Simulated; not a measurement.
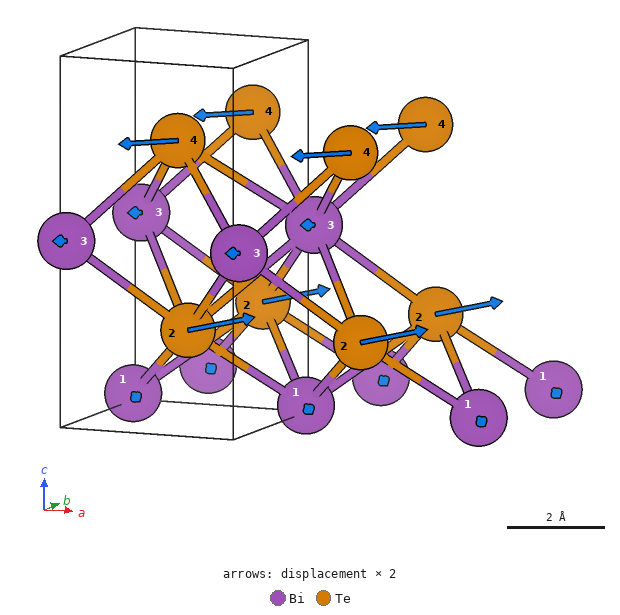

This is a relaxation of a crystal of BiTe (built on the CsCl type) (coarse preliminary run). The starting structure is drawn; blue arrows show the displacements (the part carried along by the change of the cell is left out), 2 times their true length.

A ball-and-stick model of the cell of the calculation, repeated 2 × 2 × 1 with one cell outlined, seen slightly off an axis.

Case: atoms moved at random (sigma 0.1 Å), then relaxed.

All numbers below come from DFT PBE, scalar-relativistic, plane waves, PAW. (plane-wave cutoff 420 eV; k-point mesh 6 × 6 × 3; occupations gaussian; smearing width 0.05 eV; no spin polarisation; cell and atoms relaxed; force threshold 0.02 eV/Å; at most 80 steps)

Question: Which element moves most?

Answer: Tellurium: up to 0.78 Å, against 0.20 Å for bismuth.

Question: What happened in the run?

Answer: The atom that moves furthest relative to the cell is Te2 (0.78 Å roughly along [1 1 0]). By element the largest moves are Te 0.78 Å, Bi 0.20 Å. The volume changes by +13.0 %, with a 3.913 → 4.373 Å (+11.7 %), b 3.913 → 4.369 Å (+11.6 %), c 7.827 → 7.333 Å (−6.3 %), γ 90.0° → 75.1°. Some distances before and after: Te2–Bi3 3.360 → 4.688 Å, Bi1–Te2 3.396 → 4.688 Å, Bi1–Te4 3.499 → 4.688 Å, Bi3–Te4 3.606 → 4.688 Å. Near contacts open, among them: Bi1–Te2 (3.40 → 4.69 Å), Te2–Bi3 (3.36 → 4.69 Å). Bond angles that change, for instance: Bi1–Te2–Bi3 176.3° → 150.6°, Bi1–Te2–Bi3 175.1° → 150.5°, Bi1–Te4–Bi3 173.6° → 150.6°. The space group (tolerance 0.01 Å) goes from P1 (No. 1) to Cmcm (No. 63). After 17 accepted moves (21 points after the start) the energy has fallen by 104 meV per atom. Largest force component: 0.34 eV/Å at the start, 0.0067 eV/Å at the end. Pressure: 1.18 GPa at the start and 0.00 GPa at the end. The line search rejected the trial steps at points 10, 19 of the run, counted from 0. The SCF was repeated twice at an unchanged geometry on a basis and grid sized afresh for the cell, which shifted the energy by 7.5 meV per atom at most. The run took 4.4 min on 2 threads of Arm Neoverse V2, on a shared host, peak memory 0.51 GiB.
